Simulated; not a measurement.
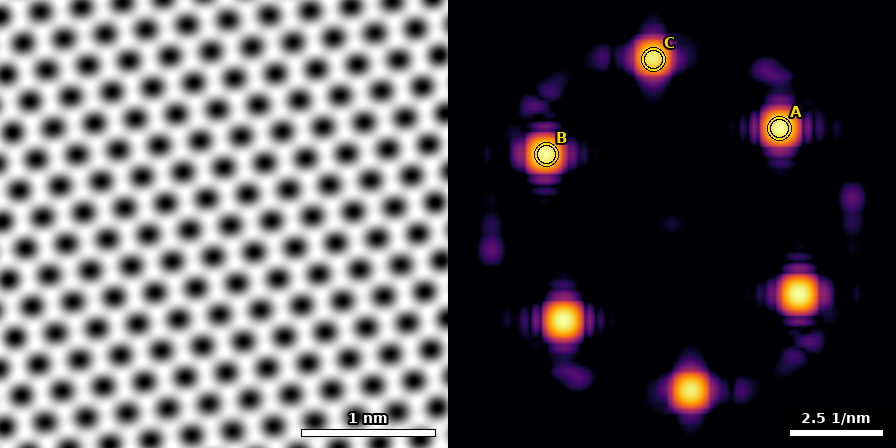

Phase-contrast TEM-like image of IrO$_{2}$ (P4_2/mnm, No. 136) along [100]. Simulated in the weak-phase-object approximation with neutral-atom potentials: 300 kV, Cs = 1.20 mm, defocus −583 Å (negative is underfocus), defocus spread 40 Å, aperture 0.49 1/Å. Structure used: the end point of a relaxation (final pressure about 5 GPa) with the program, DFT, PAW plane waves, lda+U, spin-orbit; the starting structure was generated, so it need not be a known form of this composition.

The right panel is the modulus of the image's Fourier transform on a logarithmic scale.

a = 4.426 Å, b = 4.426 Å, c = 3.128 Å, α = 90.00°, β = 90.00°, γ = 90.00°

Index the marked spots and give their plane spacings (the zone axis points at the viewer; indices equivalent by symmetry, or all signs reversed, are as good).

A: (0 -1 1), d = 2.55 Å; B: (0 -1 -1), d = 2.55 Å; C: (0 -2 0), d = 2.21 Å. A and B enclose 109°, and every spot obeys the zone law hu + kv + lw = 0 for [100].

Run time: the run behind this (6 atoms in its input) took 2.6 min of wall time on 2 threads (processor not recorded). Command: `dft run input.yaml --threads 2 --pin off --max-ram 2560MiB --backend cpu --events-out ev --progress --plain --runs-dir out`. The program was a development build.
